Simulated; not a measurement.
## Run report: Si$_{16}$O, nudged elastic band (part 3 of 3)

The same run, continued: Si$_{16}$O (defect cell, 17 atoms in the cell); DFT PBEsol, scalar-relativistic, plane waves, PAW, PAW set soft_1, spin-polarised; cutoff 420 eV, 2×2×2 k-mesh, Fermi–Dirac smearing of 0.05 eV, collinear spins. It belongs to a series of runs on one base structure; here: band between the two ends.

Geometry of the input (Å; fractional positions):
```
0.0000  5.4300  5.4300
5.4300  0.0000  5.4300
5.4300  5.4300  0.0000
Si 0.0048  -0.0086  -0.0010
Si 0.1129  0.1312  0.1248
Si -0.0345  0.0196  0.4951
Si 0.1470  0.0773  0.6283
Si 0.0048  0.5048  -0.0003
Si 0.1160  0.6157  0.1533
Si -0.0082  0.4915  0.5262
Si 0.1471  0.6472  0.6288
Si 0.4860  -0.0141  0.0424
Si 0.6311  0.1311  0.1253
Si 0.5194  0.0194  0.4958
Si 0.6102  0.1102  0.6695
Si 0.4916  0.5047  -0.0011
Si 0.6312  0.6128  0.1249
Si 0.5196  0.4655  0.4952
Si 0.5773  0.6471  0.6283
O  0.2970  0.7970  0.6089
```

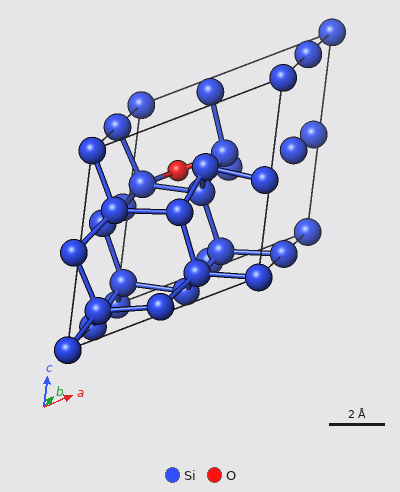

The input geometry (ball-and-stick view of the cell of the calculation, seen slightly off an axis). An atom can appear more than once, as a periodic image.

**Output, continued**
```
spin=Collinear: Kerker preconditioning applied to the charge; magnetization (m = ρ↑ − ρ↓) channel mixes plain (no charge-response kernel on spin).
NEB point between images 1 and 2
preconditioner: auto → Resta (q_TF=auto, 2.118 Å⁻¹)  ε∞=5.7  [insulator: Δε(μ)=0.386 eV  Ē_g=7.914 eV  σ=0.050 eV  W_gap=0.96  n_scr=58 (ndim 8)  ℏωp=17.1 eV  f_vac=0.000  D(μ)=0.29/eV (n_scr^D=0)  ε∞_Penn≈5.7]
spin=Collinear: Resta preconditioning applied to the charge; magnetization (m = ρ↑ − ρ↓) channel mixes plain (no charge-response kernel on spin).
NEB point between images 2 and 3
preconditioner: auto → Resta (q_TF=auto, 2.118 Å⁻¹)  ε∞=5.5  [insulator: Δε(μ)=0.476 eV  Ē_g=8.035 eV  σ=0.050 eV  W_gap=0.98  n_scr=58 (ndim 8)  ℏωp=17.1 eV  f_vac=0.000  D(μ)=0.11/eV (n_scr^D=0)  ε∞_Penn≈5.5]
spin=Collinear: Resta preconditioning applied to the charge; magnetization (m = ρ↑ − ρ↓) channel mixes plain (no charge-response kernel on spin).
NEB point between images 3 and 4
preconditioner: auto → Resta (q_TF=auto, 2.118 Å⁻¹)  ε∞=5.6  [insulator: Δε(μ)=0.377 eV  Ē_g=8.005 eV  σ=0.050 eV  W_gap=0.95  n_scr=58 (ndim 8)  ℏωp=17.1 eV  f_vac=0.000  D(μ)=0.29/eV (n_scr^D=0)  ε∞_Penn≈5.6]
spin=Collinear: Resta preconditioning applied to the charge; magnetization (m = ρ↑ − ρ↓) channel mixes plain (no charge-response kernel on spin).
NEB point between images 1 and 2
preconditioner: auto → Kerker (q_TF=auto, 2.118 Å⁻¹)  [metal: Δε(μ)=0.085 eV  Ē_g=7.903 eV  σ=0.050 eV  W_gap=0.39  n_scr=58 (ndim 8)  ℏωp=17.1 eV  f_vac=0.000  D(μ)=2.88/eV (n_scr^D=14)]
spin=Collinear: Kerker preconditioning applied to the charge; magnetization (m = ρ↑ − ρ↓) channel mixes plain (no charge-response kernel on spin).
NEB point between images 1 and 2
preconditioner: auto → Resta (q_TF=auto, 2.118 Å⁻¹)  ε∞=5.6  [insulator: Δε(μ)=0.445 eV  Ē_g=7.942 eV  σ=0.050 eV  W_gap=0.98  n_scr=58 (ndim 8)  ℏωp=17.1 eV  f_vac=0.000  D(μ)=0.15/eV (n_scr^D=0)  ε∞_Penn≈5.6]
spin=Collinear: Resta preconditioning applied to the charge; magnetization (m = ρ↑ − ρ↓) channel mixes plain (no charge-response kernel on spin).
NEB point between images 2 and 3
preconditioner: auto → Resta (q_TF=auto, 2.118 Å⁻¹)  ε∞=5.5  [insulator: Δε(μ)=0.495 eV  Ē_g=8.023 eV  σ=0.050 eV  W_gap=0.99  n_scr=58 (ndim 8)  ℏωp=17.1 eV  f_vac=0.000  D(μ)=0.09/eV (n_scr^D=0)  ε∞_Penn≈5.5]
spin=Collinear: Resta preconditioning applied to the charge; magnetization (m = ρ↑ − ρ↓) channel mixes plain (no charge-response kernel on spin).
NEB point between images 2 and 3
preconditioner: auto → Resta (q_TF=auto, 2.118 Å⁻¹)  ε∞=5.5  [insulator: Δε(μ)=0.440 eV  Ē_g=8.037 eV  σ=0.050 eV  W_gap=0.98  n_scr=58 (ndim 8)  ℏωp=17.1 eV  f_vac=0.000  D(μ)=0.15/eV (n_scr^D=0)  ε∞_Penn≈5.5]
spin=Collinear: Resta preconditioning applied to the charge; magnetization (m = ρ↑ − ρ↓) channel mixes plain (no charge-response kernel on spin).
NEB point between images 3 and 4
preconditioner: auto → Resta (q_TF=auto, 2.118 Å
[...]
  atom   1  Si    -0.00176030     0.00209256    -0.00065456
  atom   2  Si     0.00013045     0.00043248     0.00126748
  atom   3  Si    -0.00388570     0.00070596    -0.00476690
  atom   4  Si     0.01754255    -0.00962453     0.00501430
  atom   5  Si    -0.00058209    -0.00022510     0.00065221
  atom   6  Si     0.00161878    -0.00089521    -0.00040756
  atom   7  Si    -0.00946489     0.00626899    -0.00317079
  atom   8  Si     0.00362680    -0.00042480     0.00072823
  atom   9  Si    -0.00029074    -0.00032509     0.00024079
  atom  10  Si    -0.00010530    -0.00024962    -0.00020172
  atom  11  Si    -0.00280066     0.00109530    -0.00250669
  atom  12  Si    -0.00076136     0.00013709    -0.00182947
  atom  13  Si    -0.00155135    -0.00162825     0.00066335
  atom  14  Si     0.00089340    -0.00084856     0.00021690
  atom  15  Si     0.00332158     0.00307365     0.00164449
  atom  16  Si    -0.00014927     0.00202836     0.00181004
  atom  17  O     -0.00579465    -0.00160183     0.00133109
  max |Σ_I F_I| component: 3.12e-5 eV/Å
--- Band table (eV; the first three rows and the last of 16) ---
  k-point 0 ↑: bands = ["-13.5487", "-5.3549", "-3.8922", "-3.6695", "-3.3722", "-2.8073", "-2.1459", "-1.9625", "-1.4631", "-1.4191", "-1.3485", "-1.3372", "-0.7577", "-0.5506", "-0.4834", "0.3414", "1.2167", "1.4065", "2.1009", "3.5614", "3.5659", "3.6770", "3.9403", "4.0247", "4.1393", "5.1424", "5.1618", "5.2422", "5.2557", "5.2660", "5.4158", "5.9966", "6.1736", "6.4092", "6.6823", "6.7550", "6.9634", "7.1899", "7.2118", "7.2590", "7.4109", "7.7095", "7.9635", "8.0193", "8.0732", "8.6596", "9.0972", "9.1188", "9.1737", "9.5877", "9.6027", "9.7133"]
  k-point 1 ↑: bands = ["-13.5483", "-4.8340", "-4.3563", "-3.7786", "-3.4949", "-2.8763", "-2.8674", "-2.6978", "-2.6190", "-0.6277", "-0.4181", "-0.1286", "0.0462", "0.1526", "0.6682", "1.3432", "1.3884", "1.4210", "2.4083", "2.5347", "2.8345", "2.8391", "2.9691", "2.9876", "3.3589", "4.1525", "4.1642", "4.2082", "4.2327", "4.4936", "5.2008", "5.4681", "5.6857", "5.7384", "6.3412", "6.7052", "7.7559", "7.7997", "7.8120", "7.9048", "7.9561", "8.3286", "8.3700", "9.7815", "9.8769", "9.8888", "10.6797", "10.7174", "10.7550", "10.7794", "11.0296", "11.2705"]
  k-point 2 ↑: bands = ["-13.5480", "-4.9598", "-4.4610", "-3.5954", "-3.2236", "-2.9711", "-2.8809", "-2.7354", "-2.1348", "-1.4044", "-0.1545", "-0.1430", "-0.0444", "0.0755", "0.2191", "0.8224", "1.4627", "1.9302", "2.4981", "2.7114", "2.8022", "2.9436", "3.1235", "3.4011", "3.6557", "4.0425", "4.0921", "4.2516", "4.3951", "4.6918", "4.9081", "5.0510", "5.5913", "5.7638", "5.9139", "7.1955", "7.7230", "7.7913", "7.9619", "8.0382", "8.1675", "8.3788", "8.7637", "8.8986", "9.7615", "9.8287", "10.0341", "10.2813", "10.6832", "10.7627", "10.9149", "10.9447"]
  k-point 7 ↓: bands = ["-13.5480", "-4.9638", "-4.3957", "-3.7865", "-3.1663", "-2.9463", "-2.8830", "-2.6539", "-2.1774", "-1.2474", "-0.3537", "-0.1750", "-0.0499", "0.0353", "0.2369", "0.9201", "1.5225", "1.8668", "2.5225", "2.7543", "2.8011", "2.9198", "3.1852", "3.4365", "3.6096", "3.9263", "4.0267", "4.2241", "4.4217", "4.6385", "4.8923", "5.2294", "5.6085", "5.6663", "5.9322", "7.3711", "7.7026", "7.7598", "8.0094", "8.0405", "8.1965", "8.3473", "8.7163", "8.8716", "9.8062", "9.8406", "10.0406", "10.3498", "10.6564", "10.7588", "10.9190", "10.9307"]
this run last wrote the band of iteration 19 to [file]; this run last wrote the band within `neb.f_tol` of iteration 17 to [file]
--- NEB band (5 images, 19 band iterations, 860 SCF iterations) ---
  forward barrier  = 0.021259 eV
  backward barrier = 2.130571 eV
  lagrangian_above_aufbau_ev (what the smearing adds, to first order; not taken off the barriers): saddle image -0.017557 eV, end points -0.009636 and -0.000504 eV
  climbing image's point = a first-order saddle point (lowest curvatures found: -0.84 and 0.57 eV/Å²)
  energies are F+E_penalty+E_count in eV, relative to image 0
  image     s (Å)  Δ vs image 0  max|band force component| (eV/Å)     M (μB)  M_abs (μB)
      0    0.0000      0.000000                                 —    +0.0000      0.0000
  *   1    0.2826      0.021259                          1.730e-2    +0.0000      0.0000
      2    1.1474     -1.174124                          2.483e-3    +0.0000      0.0000
      3    2.0118     -2.099183                          1.187e-3    +0.0000      0.0000
      4    2.8755     -2.109312                                 —    +0.0000      0.0000
  saddle-point geometry (image 1):
  cell:  # Å, volume = 320.2060 Å³
    - [0.0, 5.43, 5.43]
    - [5.43, 0.0, 5.43]
    - [5.43, 5.43, 0.0]
  atoms:
    - { symbol: Si, position: [0.006841282467022583, -0.0061832848323266545, -0.005291420644795682] }
    - { symbol: Si, position: [0.1158810477721272, 0.13114363166549103, 0.12184500749699907] }
    - { symbol: Si, position: [-0.0246379312296552, 0.013649965314319931, 0.4928066168322185] }
    - { symbol: Si, position: [0.15395259235693684, 0.07534663165922942, 0.6243645392555996] }
    - { symbol: Si, position: [0.005539114915721399, 0.5053512782568148, -0.007784253502267302] }
    - { symbol: Si, position: [0.11678183821215293, 0.6177091096797392, 0.143708152731429] }
    - { symbol: Si, position: [-0.013341149107544609, 0.49306264612634043, 0.5168673833652856] }
    - { symbol: Si, position: [0.1349174810019127, 0.6358946522878259, 0.6190877519227502] }
    - { symbol: Si, position: [0.4893129072085962, -0.0108786859257832, 0.036063130583118136] }
    - { symbol: Si, position: [0.6332079080002004, 0.13305214229321205, 0.12164757278018434] }
    - { symbol: Si, position: [0.5261506839160042, 0.024572065255560493, 0.49134878723532927] }
    - { symbol: Si, position: [0.6183398226349761, 0.11767317005892347, 0.6629681877114111] }
    - { symbol: Si, position: [0.4925976019602254, 0.5067548999629057, -0.0036216061971363622] }
    - { symbol: Si, position: [0.6315473612545052, 0.6157459987329267, 0.1217688184572231] }
    - { symbol: Si, position: [0.5116581330987922, 0.47459257531918736, 0.4925080178070486] }
    - { symbol: Si, position: [0.5761103157848027, 0.6507030247102032, 0.6256496241561198] }
    - { symbol: O, position: [0.3079432672532257, 0.8069119844354309, 0.5984499475094838] }
```

**The last band as extended XYZ (Å, eV, eV/Å)**
```
17
Lattice="0.0000 5.4300 5.4300 5.4300 0.0000 5.4300 5.4300 5.4300 0.0000" Properties=species:S:1:pos:R:3:forces:R:3 image=0 energy=-10501.27609
Si   -0.0518    0.0208   -0.0206    0.0038  -0.0029   0.0003
Si    1.3899    1.2907    1.3252    0.0057  -0.0008  -0.0038
Si    2.7948    2.5011   -0.0809   -0.0020  -0.0040   0.0045
Si    3.8314    4.2102    1.2178    0.0049  -0.0035   0.0077
Si    2.7391    0.0243    2.7671   -0.0072  -0.0072   0.0013
Si    4.1759    1.4621    3.9730    0.0034   0.0021  -0.0071
Si    5.5259    2.8127    2.6242   -0.0009  -0.0039  -0.0059
Si    6.9289    4.2136    4.3133   -0.0082  -0.0060  -0.0060
Si    0.1537    2.8692    2.5622    0.0042   0.0047   0.0006
Si    1.3921    4.1074    4.1389    0.0037   0.0046  -0.0026
Si    2.7976    5.5123    2.9259   -0.0125  -0.0122   0.0161
Si    4.2339    6.9493    3.9118    0.0047   0.0038  -0.0051
Si    2.7348    2.6637    5.4102   -0.0014   0.0044  -0.0010
Si    4.0055    4.1057    6.7547    0.0001   0.0056  -0.0027
Si    5.2165    5.5103    5.3486   -0.0056  -0.0028   0.0051
Si    6.9252    6.5460    6.6483   -0.0059   0.0055   0.0076
O     7.6340    4.9192    5.9404    0.0131   0.0125  -0.0091
17
Lattice="0.0000 5.4300 5.4300 5.4300 0.0000 5.4300 5.4300 5.4300 0.0000" Properties=species:S:1:pos:R:3:forces:R:3 image=1 energy=-10501.25483
Si   -0.0623    0.0084    0.0036   -0.0018   0.0021  -0.0007
Si    1.3737    1.2909    1.3413    0.0001   0.0004   0.0013
Si    2.7501    2.5422   -0.0597   -0.0039   0.0007  -0.0048
Si    3.7994    4.2263    1.2451    0.0175  -0.0096   0.0050
Si    2.7018   -0.0122    2.7741   -0.0006  -0.0002   0.0007
Si    4.1345    1.4145    3.9883    0.0016  -0.0009  -0.0004
Si    5.4839    2.7341    2.6049   -0.0095   0.0063  -0.0032
Si    6.8146    4.0942    4.1855    0.0036  -0.0004   0.0007
Si    0.1368    2.8528    2.5979   -0.0003  -0.0003   0.0002
Si    1.3830    4.0989    4.1608   -0.0001  -0.0003  -0.0002
Si    2.8014    5.5250    2.9904   -0.0028   0.0011  -0.0025
Si    4.2389    6.9575    3.9966   -0.0008   0.0001  -0.0018
Si    2.7320    2.6551    5.4265   -0.0016  -0.0016   0.0007
Si    4.0047    4.0905    6.7728    0.0009  -0.0008   0.0002
Si    5.2514    5.4526    5.3553    0.0033   0.0031   0.0016
Si    6.9306    6.5256    6.6616   -0.0001   0.0020   0.0018
O     7.6311    4.9217    6.0537   -0.0058  -0.0016   0.0013
17
Lattice="0.0000 5.4300 5.4300 5.4300 0.0000 5.4300 5.4300 5.4300 0.0000" Properties=species:S:1:pos:R:3:forces:R:3 image=2 energy=-10502.45022
Si   -0.0361    0.0045   -0.0161    0.1440   0.0527  -0.1265
Si    1.3672    1.2862    1.3572    0.0409   0.0487  -0.0118
Si    2.7073    2.4972   -0.1387   -0.0769  -0.0795  -0.3184
Si    3.9523    4.0164    1.1127    0.5483  -0.6057  -0.4867
Si    2.6855   -0.0336    2.7822    0.0074  -0.0049  -0.0371
Si    4.0914    1.3866    4.0237   -0.0767  -0.0253   0.0482
Si    5.3500    2.8149    2.6435   -0.3685   0.3236   0.0598
Si    6.7493    4.0304    4.1221   -0.1472  -0.1397  -0.2658
Si    0.1001    2.8098    2.6247   -0.0566  -0.0738   0.0213
Si    1.3787    4.0653    4.1538    0.0461  -0.0429  -0.0864
Si    2.5642    5.5660    2.8392   -0.6971   0.1960  -0.5456
Si    4.2095    6.8038    3.9259   -0.0341  -0.4274  -0.2886
Si    2.7104    2.6426    5.4558   -0.0086   0.0229   0.0296
Si    4.0052    4.0747    6.7880    0.0621   0.0142  -0.0145
Si    5.3396    5.4133    5.4038    0.3442  -0.0627   0.0900
Si    6.6977    6.7779    6.7673   -0.6833   0.8708   0.2757
O     7.9114    4.8815    6.5919    0.9561  -0.0670   1.6565
17
Lattice="0.0000 5.4300 5.4300 5.4300 0.0000 5.4300 5.4300 5.4300 0.0000" Properties=species:S:1:pos:R:3:forces:R:3 image=3 energy=-10503.37528
Si   -0.1018    0.0371    0.0664    0.0045  -0.0049  -0.0063
Si    1.4148    1.3548    1.2786   -0.0058  -0.0085   0.0086
Si    2.8013    2.4360   -0.3064   -0.0102   0.0039   0.0175
Si    4.0424    3.8354    1.0931   -0.0108   0.0146   0.0043
Si    2.6947   -0.0079    2.7032   -0.0020  -0.0041   0.0091
Si    3.9321    1.3724    4.1462    0.0122  -0.0006  -0.0091
Si    5.2108    2.8478    2.8322    0.0097  -0.0045  -0.0143
Si    6.8145    4.0337    4.0758   -0.0079  -0.0015   0.0054
Si    0.0704    2.7320    2.6380    0.0009   0.0056   0.0005
Si    1.2354    4.1173    4.1674    0.0119  -0.0066   0.0003
Si    2.3772    5.5756    2.7725    0.0152  -0.0036   0.0069
Si    4.2174    6.5575    3.7952   -0.0023   0.0198   0.0134
Si    2.6180    2.7773    5.5035    0.0068  -0.0139  -0.0023
Si    4.0833    4.0952    6.7810   -0.0090  -0.0036   0.0024
Si    5.4797    5.4232    5.4332   -0.0140  -0.0029  -0.0004
Si    6.5554    6.9986    6.8568    0.0106  -0.0210  -0.0062
O     8.0163    4.5107    6.9387   -0.0098   0.0317  -0.0297
17
Lattice="0.0000 5.4300 5.4300 5.4300 0.0000 5.4300 5.4300 5.4300 0.0000" Properties=species:S:1:pos:R:3:forces:R:3 image=4 energy=-10503.38541
Si   -0.2974    0.1674    0.1409   -0.0061   0.0043  -0.0041
Si    1.3272    1.4153    1.2994    0.0064   0.0040   0.0040
Si    2.7560    2.4707   -0.2867   -0.0016  -0.0004  -0.0025
Si    4.0386    3.8063    1.1280   -0.0031   0.0051  -0.0050
Si    2.6649    0.0397    2.6589   -0.0030  -0.0010   0.0012
Si    3.9282    1.4738    4.0251    0.0004   0.0014  -0.0008
Si    5.3944    2.7374    2.6725    0.0059   0.0003   0.0079
Si    6.8250    4.0263    4.0093   -0.0030   0.0034   0.0012
Si   -0.0114    2.7605    2.6964    0.0034  -0.0030  -0.0026
Si    1.0450    4.1900    4.2807   -0.0010  -0.0036   0.0121
Si    2.3726    5.4824    2.8689    0.0083  -0.0016  -0.0073
Si    4.1724    6.5635    3.8542   -0.0068   0.0018   0.0058
Si    2.5986    2.8296    5.4176   -0.0075  -0.0020  -0.0051
Si    4.0408    4.0976    6.7696    0.0015   0.0064  -0.0040
Si    5.4756    5.3611    5.4040    0.0026  -0.0030   0.0012
Si    6.7312    6.8375    6.7540   -0.0009   0.0005   0.0055
O     8.0783    4.0970    7.4213    0.0041  -0.0126  -0.0076
```

**Key numbers**

```tsv
quantity	value
outcome	converged
highest image above the start	0.021 eV
highest image above the end	2.131 eV
electrons treated	70
wall time	7.1 min (CPU time 12 min)
peak memory	1.3 GiB
```

Warnings of the run: spin is on but no starting moments are given; the PAW datasets were made with another functional. The k-point mesh may be coarse for a cell of this size, so the results may not be converged.

Hardware used: 2 threads of Arm Neoverse V2. The host was shared, and the program was a development build.
